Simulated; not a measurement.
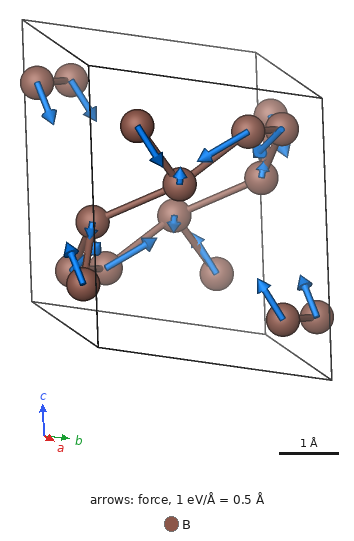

Starting geometry of crystalline B (a generated structure, set up in C2/m) (coarse preliminary run) with the computed forces as blue arrows. The picture is a ball-and-stick view of the cell of the calculation, seen slightly off an axis.

Level of theory: DFT PBE, scalar-relativistic, plane waves, PAW. Set-up: plane-wave cutoff 420 eV; k-point mesh 4 × 4 × 4; occupations gaussian; smearing width 0.1 eV; no spin polarisation; cell and atoms relaxed; force threshold 0.04 eV/Å; at most 70 steps.

**What follows when this structure is relaxed?**

It isn't relaxed: the largest force vector, on B atoms, is 2.12 eV/Å. The final displacements have little in common with the starting forces (cosine between the two patterns −0.02). Over 16 accepted moves (20 points after the start) the energy falls by 588 meV per atom. The largest force component goes from 1.3 to 0.022 eV/Å. The pressure goes from 19.72 to 0.10 GPa. The line search rejected the trial steps at points 10, 11 of the run, counted from 0. At 2 points the geometry stayed and the basis and grid were re-selected for the new cell (energy shift of 12.8 meV per atom at most each time). The largest moves relative to the cell, 0.50 Å, are those of B atoms. Cell: a = b 4.959 → 5.319 Å (+7.3 %), c 4.822 → 4.727 Å (−2.0 %), α 98.6° → 111.9°, β 98.6° → 111.9°, γ 110.9° → 101.5°. Volume −1.0 %. Some distances before and after: B–B 2.546 → 1.745 Å, B–B 2.470 → 1.896 Å, B–B 2.364 → 1.875 Å, B–B 1.639 → 1.908 Å. Among the angles between lasting bonds that change: B–B–B 96.3° → 60.1°, B–B–B 108.8° → 144.7°, B–B–B 94.0° → 63.9°. The space group stays C2/m (No. 12). Cost: 5.7 min on 1 thread of Intel(R) Xeon(R) Processor @ 2.50GHz (Skylake/Cascade Lake), on a shared host, peak memory 0.4 GiB.
